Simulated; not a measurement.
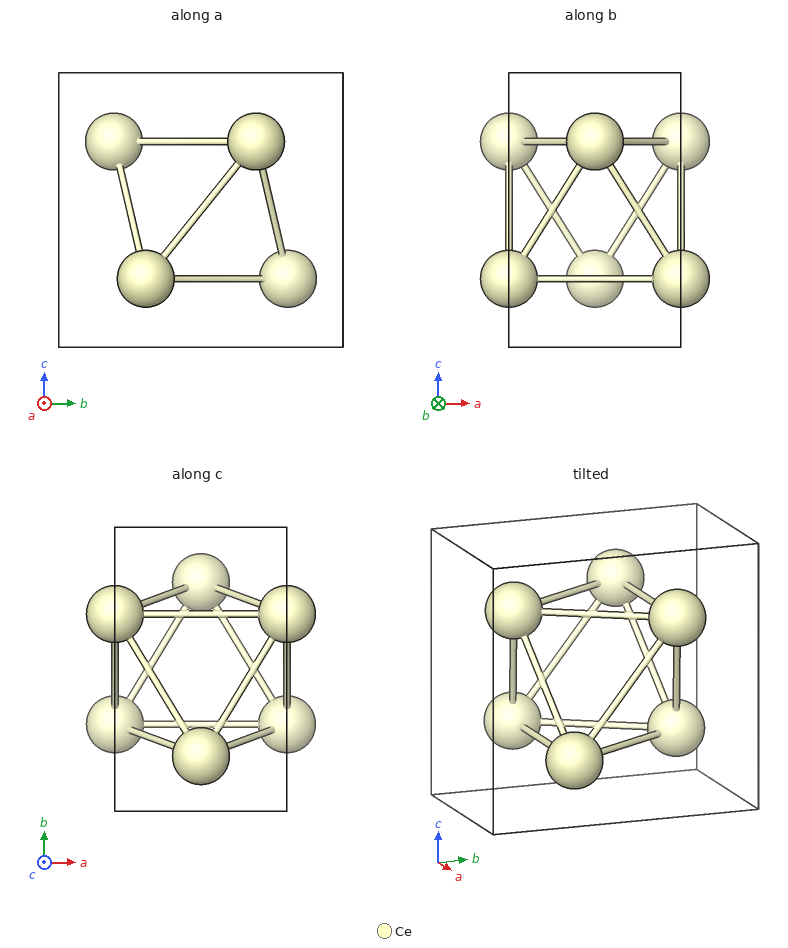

We look at a ball-and-stick model of the crystal along the a axis, along the b axis, along the c axis and slightly off an axis. Lines trace the edges of the conventional unit cell.

Lattice parameters: a = 3.758 Å, b = 6.209 Å, c = 5.995 Å, α = 90.00°, β = 90.00°, γ = 90.00°.

### Convert the drawing into a table of Wyckoff sites, with free fractional coordinates to two decimals.

Space group Cmcm (No. 63).
```tsv
atom	site	x	y	z
Ce	4c	0.50	0.19	0.75
```

The initial geometry was a structure type filled with this element by a generator (whether the element takes this form wasn't checked). It was relaxed with the program, DFT PBE+U, scalar-relativistic, plane waves, PAW under a constraint or pressure on the cell, so some stress remains.

Timing: the PBE+U fixed-volume relaxation behind this (2 atoms in its input) took 7.3 s of wall time on 4 threads (processor not recorded). The program was a development build.
